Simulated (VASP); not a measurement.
System: BePd, space group P4/mmm (No. 123), 2 atoms in the cell.

```cif
data_structure
_symmetry_space_group_name_H-M 'P 1'
_symmetry_Int_Tables_number 1
_cell_length_a 2.5701
_cell_length_b 2.5701
_cell_length_c 3.0823
_cell_angle_alpha 90.000
_cell_angle_beta 90.000
_cell_angle_gamma 90.000
_cell_volume 20.36
loop_
_atom_site_label
_atom_site_type_symbol
_atom_site_fract_x
_atom_site_fract_y
_atom_site_fract_z
_atom_site_occupancy
Be1 Be 0.00000 0.00000 0.00000 1
Pd1 Pd 0.50000 0.50000 0.50000 1
```

Computed with VASP 6.6.1: PBE, VASP PAW PBE potentials, release 64 (Be, Pd), no spin polarisation, no spin-orbit coupling, 10×10×8 k mesh in the self-consistent step, 520 eV cutoff, Gaussian smearing of 0.014 eV.

What does the calculation give for the electronic structure?

It is a metal. The density of states at the Fermi level is about 0.37 per eV and cell (mean within 0.25 eV), or 0.18 per atom. By projected weight, the states within 0.3 eV of the Fermi level are Pd d (48 %), Pd p (25 %) and Be p (17 %). The tallest peak in the window is at −2.7 eV; by projected weight it is Pd d almost alone (inside the spheres).

The density of states was taken on a 15×15×12 mesh with the tetrahedron method. The cell was built by a generator and needn't be a form met in nature. The cell was built from a pattern and not relaxed, so its bond lengths can be off.

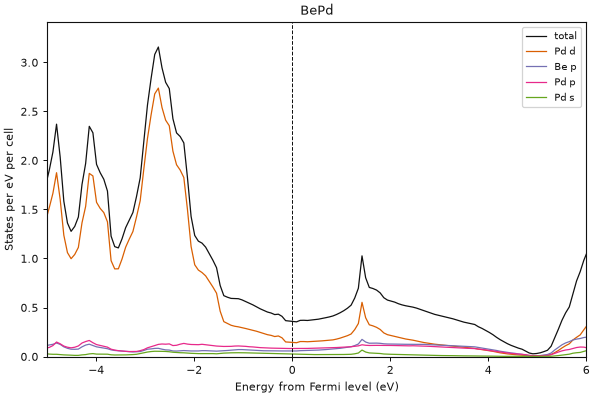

Density of states. Energies are counted from the Fermi level. The partial curves are projected inside the PAW spheres; the rest of the total lies in parts that aren't drawn and between the spheres.

Cost: the VASP run behind this (2 atoms in its input) took 28 s of wall time on one MPI rank of AMD EPYC 9R45 (Zen 5). Command: `mpirun -np 1 vasp_std > vasp.out`. The host was shared, so the time is rough.
